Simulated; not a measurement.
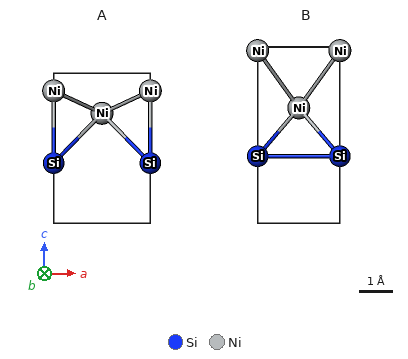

Two geometries of crystalline SiNi₂ (a generated structure, set up in P4mm) (coarse preliminary run), drawn at one scale. One is the start of a relaxation, the other its converged end. Style: ball-and-stick. Shown: the cell of the calculation, along the b axis.

These are results of an electronic-structure code, DFT PBE, scalar-relativistic, plane waves, PAW, not measurements. (plane-wave cutoff 420 eV; k-point mesh 6 × 6 × 4; occupations gaussian; smearing width 0.1 eV; collinear spin; cell and atoms relaxed; force threshold 0.04 eV/Å; at most 70 steps)

> Which one is relaxed?

Structure B is the relaxed one. A Ni atom moves most relative to the cell: 0.54 Å along +c. Largest moves by element: Ni 0.54 Å, Si 0.11 Å. The drawn cell changes as follows: a = b 3.016 → 2.565 Å (−15.0 %), c 4.683 → 5.497 Å (+17.4 %); the volume changes by −15.1 %. Some distances before and after: Ni–Si 2.255 → 3.294 Å, Si–Si 3.016 → 2.565 Å, Ni–Ni 2.245 → 2.546 Å, Ni–Si 2.639 → 2.358 Å. Near contacts open, among them: Ni–Si (2.26 → 3.29 Å). Among the angles between lasting bonds that change: Ni–Ni–Ni 143.6° → 90.9°, Si–Ni–Ni 108.2° → 134.6°, Ni–Ni–Ni 84.4° → 60.5°. The space group stays P4mm (No. 99). After 10 accepted moves (12 points after the start) the energy has fallen by 1.621 eV per cell of the calculation. The largest force component goes from 2.5 to 0.012 eV/Å. The pressure goes from 2.43 to 0.18 GPa. The SCF was repeated twice at an unchanged geometry on a basis and grid sized afresh for the cell, which shifted the energy by 15.2 meV per cell of the calculation at most. The program noted that the starting moments weren't kept. The run took 51 s on 1 thread of AMD EPYC 9R45 96-Core Processor (Zen 5), with other jobs on the host, peak memory 0.41 GiB.
